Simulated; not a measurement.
Start from this file.

```cif
data_structure
_symmetry_space_group_name_H-M 'P n m a'
_symmetry_Int_Tables_number 62
_cell_length_a 7.9940
_cell_length_b 3.8840
_cell_length_c 5.7795
_cell_angle_alpha 90.000
_cell_angle_beta 90.000
_cell_angle_gamma 90.000
_cell_volume 179.45
loop_
_atom_site_label
_atom_site_type_symbol
_atom_site_symmetry_multiplicity
_atom_site_Wyckoff_symbol
_atom_site_fract_x
_atom_site_fract_y
_atom_site_fract_z
_atom_site_occupancy
Gd1 Gd 4 c 0.82120 0.25000 0.11513 1
Si1 Si 4 c 0.96368 0.25000 0.62442 1
```

Q: Before looking at a picture, describe the arrangement of atoms.

A: Formula: GdSi. The symmetry is that of Pnma (No. 62), on a primitive orthorhombic lattice. Counting shared atoms by their share gives 4 Gd, 4 Si, or 8 atoms. Gd is coordinated by seven Si at 2.99 to 3.18 Å. Si is linked to seven Gd and two Si (2.99 to 3.18 Å to Gd, 2.49 Å to Si). The bonds build a three-dimensional framework.

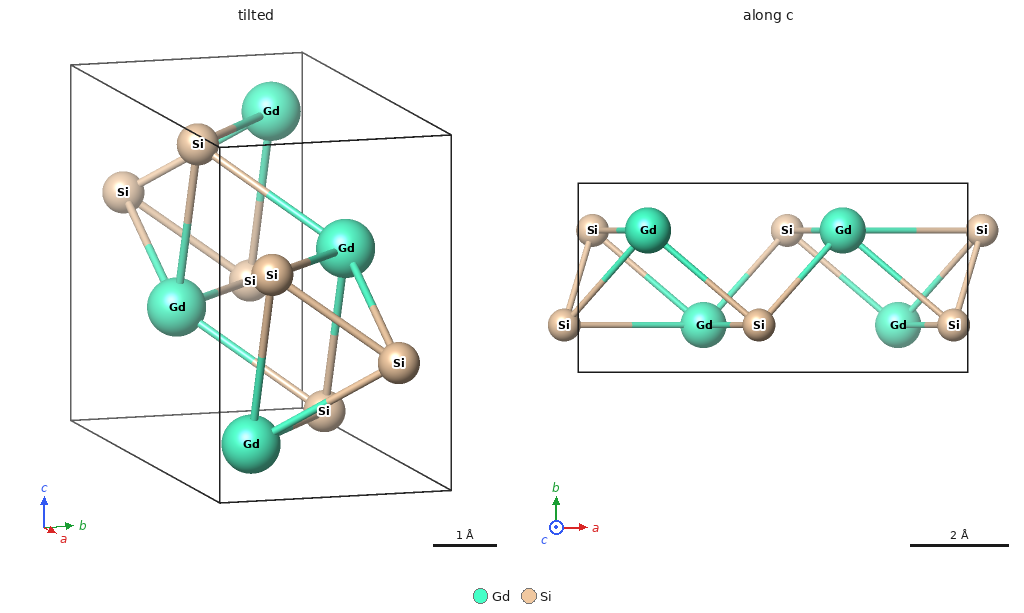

The image is a ball-and-stick drawing of a crystal, viewed slightly off an axis and along the c axis. The conventional unit cell is drawn as a box. Colours: gadolinium teal, silicon light orange.

The cell started as a structure type known for this compound. The geometry comes from a coarse first relaxation with the program, DFT PBE+U, scalar-relativistic, plane waves, PAW.

Cost: the PBE+U fixed-volume relaxation behind this (8 atoms in its input) took 91 s of wall time on 4 threads of Arm Neoverse V2, with a peak memory of 1.2 GiB. Command: `dft run input.yaml --threads 4 --pin off --max-ram 8192MiB --backend cpu --events-out ev --progress --plain --runs-dir out`. The host was shared with other jobs. The program was a development build.
